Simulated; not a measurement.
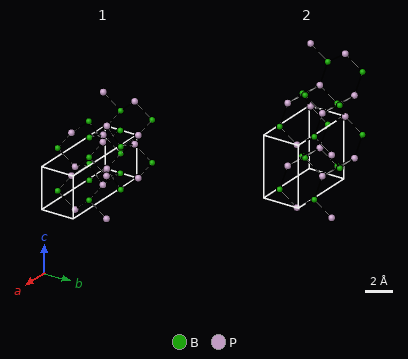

Two geometries of solid BP (built on the GeS-62 type type), drawn at one scale. One is the start of a relaxation, the other its converged end. The picture is a ball-and-stick view of the cell of the calculation, repeated 1 × 2 × 2 with one cell outlined, seen from a free direction.

All numbers below come from an electronic-structure code, DFT, PBEsol, plane waves, PAW. Settings: plane-wave cutoff 420 eV; k-point mesh 4 × 8 × 6; occupations fermi dirac; smearing width 0.03 eV; no spin polarisation; cell and atoms relaxed; force threshold 0.01 eV/Å; at most 120 steps.

**Which one is relaxed?**

Structure 2 is the relaxed one. Over 20 accepted moves (23 points after the start) the energy falls by 1006 meV per atom. Largest force component: 0.96 eV/Å at the start, 0.00071 eV/Å at the end. The pressure goes from −0.50 to 0.00 GPa. At 3 points the geometry stayed and the basis and grid were re-selected for the new cell (energy shift of 60.2 meV per atom at most each time). The largest moves relative to the cell, 1.44 Å, are those of B atoms. Largest moves by element: B 1.44 Å, P 0.65 Å. The volume changes by +15.8 %, with a 8.724 → 6.256 Å (−28.3 %), b 2.916 → 3.215 Å (+10.3 %), c 3.660 → 5.362 Å (+46.5 %). Near-neighbour distances that change, for instance: B–P 2.833 → 2.021 Å, P–P 2.869 → 3.317 Å, B–P 1.972 → 1.915 Å. New bonds form, among them: B–P (2.83 → 2.02 Å). Among the angles between lasting bonds that change: P–B–P 93.7° → 117.8°, B–P–B 96.1° → 110.4°, P–B–P 96.1° → 110.4°. The space group stays Pnma (No. 62).

Cost: the PBEsol relaxation behind this (8 atoms in its input) needed 43 s of wall time on 4 threads of Arm Neoverse V2, with a peak memory of 0.5 GiB. Command: `dft run input.yaml --threads 4 --pin off --max-ram 4608MiB --backend cpu --events-out ev --progress --plain --runs-dir out`. The host was shared, and the program was a development build.
